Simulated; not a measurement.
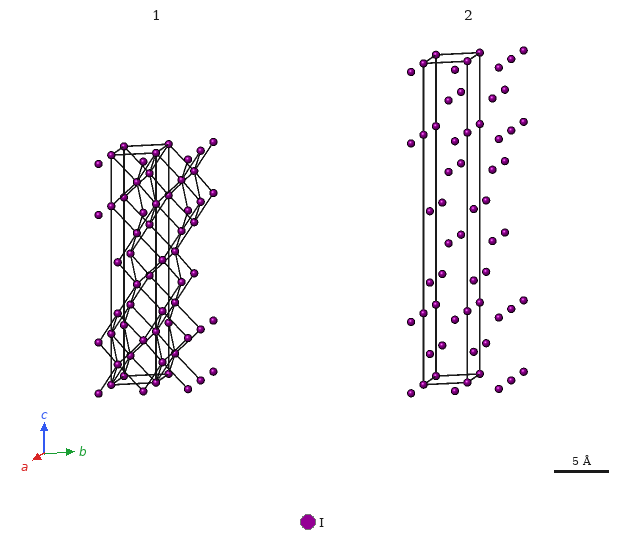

Two geometries of a crystal of I (built on the samarium (9R)_166 type), drawn at one scale. One is the start of a relaxation, the other its converged end. Style: ball-and-stick. Shown: the conventional cell (3 times the calculation's cell), repeated 2 × 2 × 1 with one cell outlined, slightly off an axis. Lengths and directions refer to the drawn axes.

Method: DFT r2SCAN, scalar-relativistic, plane waves, PAW. Set-up: plane-wave cutoff 500 eV; k-point mesh 12 × 12 × 12; occupations gaussian; smearing width 0.1 eV; no spin polarisation; cell and atoms relaxed; force threshold 0.01 eV/Å; at most 80 steps.

Question: Which geometry has the lower energy?

Answer: Structure 1 is the relaxed one. Case: samarium (9R) type (R-3m, No. 166). No atom moves by more than 0.005 Å relative to the cell. The volume changes by −25.7 %, with a = b 4.210 → 4.291 Å (+1.9 %), c 30.522 → 21.821 Å (−28.5 %). Some distances before and after: I–I 4.173 → 3.464 Å. The space group stays R-3m (No. 166). Over 9 accepted moves (11 points after the start) the energy falls by 391 meV per atom. The largest force component goes from 0.031 to 0.00073 eV/Å. Pressure: −3.25 GPa at the start and −0.01 GPa at the end. The line search rejected the trial step at point 7 of the run, counted from 0. At 1 point the geometry stayed and the basis and grid were re-selected for the new cell (energy shift of 0.7 meV per atom at most each time). The run took roughly 22 core-minutes on a shared host.

Limits of the set-up: an odd number of electrons was run without spin polarisation, which fails if the electron would localise.
